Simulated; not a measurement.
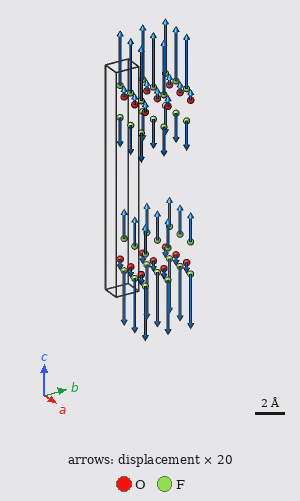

This is a relaxation of a crystal of OF₂ (built on the MoS2-164 type type). The starting structure is drawn; blue arrows show the displacements (the part carried along by the change of the cell is left out), 20 times their true length.

The picture is a ball-and-stick view of the cell of the calculation, repeated 3 × 3 × 1 with one cell outlined, seen slightly off an axis.

Method: DFT, PBEsol, plane waves, PAW.

The input:
```yaml
crystal:
  lattice:
    - [2.40178, 0.0, 0.0]
    - [-1.20089, 2.08000249, 0.0]
    - [0.0, 0.0, 16.34390933]
  atoms:
    - { symbol: O, position: [0.66666667, 0.33333333, 0.14883977] }
    - { symbol: O, position: [0.33333333, 0.66666667, 0.85116023] }
    - { symbol: F, position: [0.33333333, 0.66666667, 0.22037461] }
    - { symbol: F, position: [0.66666667, 0.33333333, 0.922749] }
    - { symbol: F, position: [0.33333333, 0.66666667, 0.077251] }
    - { symbol: F, position: [0.66666667, 0.33333333, 0.77962539] }
kpoints:
  mp_grid: { grid: [9, 9, 2] }
hamiltonian:
  xc: pbesol
scf:
  occupations: { method: fermi_dirac, width: 0.03 }
relax:
  f_tol: 0.01
  cell: {}
  max_steps: 120
```

Run as
```bash
dft run input.yaml --threads 2 --pin off --max-ram 2211MiB --backend cpu --events-out ev --progress --plain --runs-dir out
```

Question: Which element moves most?

Answer: Fluorine: up to 0.20 Å, against 0.04 Å for oxygen.

Question: What happened in the run?

Answer: The largest moves relative to the cell, 0.20 Å, are those of F4 and F5. F4 goes along +c. Largest moves by element: F 0.20 Å, O 0.04 Å. The drawn cell changes as follows: a = b 2.402 → 2.630 Å (+9.5 %), c 16.344 → 15.983 Å (−2.2 %); the volume changes by +17.3 %. The space group stays P-3m1 (No. 164). Over 15 accepted moves (20 points after the start) the energy falls by 1.746 eV per cell of the calculation. Largest force component: 3.5 eV/Å at the start, 0.0023 eV/Å at the end. The pressure goes from 27.08 to 0.00 GPa. The line search rejected the trial step at point 13 of the run, counted from 0. The SCF was repeated 4 times at an unchanged geometry on a basis and grid sized afresh for the cell, which shifted the energy by 78.0 meV per cell of the calculation at most. The run took 21 s on 2 threads of AMD EPYC 7R43 64-Core Processor (Zen 3), on a shared host, peak memory 0.43 GiB.

Limits of the set-up: without a dispersion correction the spacing of layers or molecules that only dispersion holds together is unreliable.
